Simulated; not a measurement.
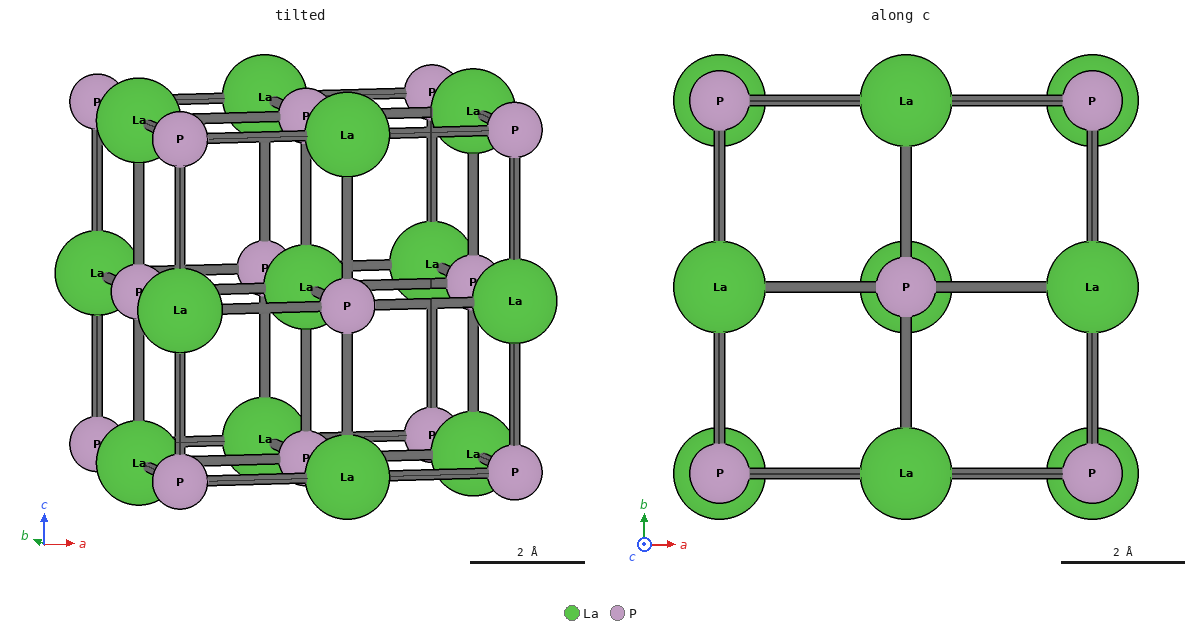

Crystal structure, ball-and-stick style, seen slightly off an axis and along the c axis. Thin lines show the conventional unit cell, with boundary atoms drawn in all their periodic places. Cell: a = 6.07 Å, b = 6.07 Å, c = 6.07 Å, α = 90.00°, β = 90.00°, γ = 90.00°.

The initial geometry was a structure type known for this compound. Earlier steps of the study may have refined or changed the cell and positions. It was run through an electronic-structure code as a DFT input.

### Explain the picture.

Formula: LaP. The structure has Fm-3m (No. 225) symmetry and a face-centred cubic lattice. It belongs to the family called rock salt (NaCl type). Cell content 4 La, 4 P; Z = 4. La is coordinated by six P in an octahedral arrangement at about 3.0 Å. P bonds to six La in an octahedral arrangement at about 3.0 Å. The bonds build a three-dimensional framework.

Theory: DFT r2SCAN, scalar-relativistic, plane waves, PAW. Numerical settings: 500 eV cutoff, k-points about 0.18 Å⁻¹ apart, Gaussian smearing of 0.05 eV, no spin polarisation.

### What is the band gap, if any?

A semiconductor at this level, with a gap of 0.11 eV, indirect.

### List the Bader charges.

La +1.73 e; P -1.73 e.

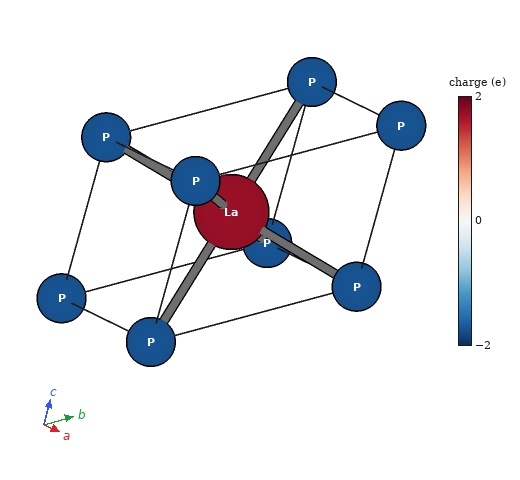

The atoms coloured by those charges. The run's cell of 2 atoms is drawn, so axes and origin can differ from the first picture.

### Is this an equilibrium geometry for the method given?

Yes. All forces vanish to within 0.01 eV/Å. The pressure is 0.0 GPa, close to zero.

Cost: the r2SCAN single point behind this (2 atoms in its input) took 4.9 s on 2 threads of AMD EPYC 9R45 (Zen 5), with a peak memory of 0.55 GiB. Command: `dft run input.yaml --threads 2 --pin off --max-ram 3072MiB --backend cpu --events-out ev --progress --plain --runs-dir out`. The host was shared, and the program was a development build.
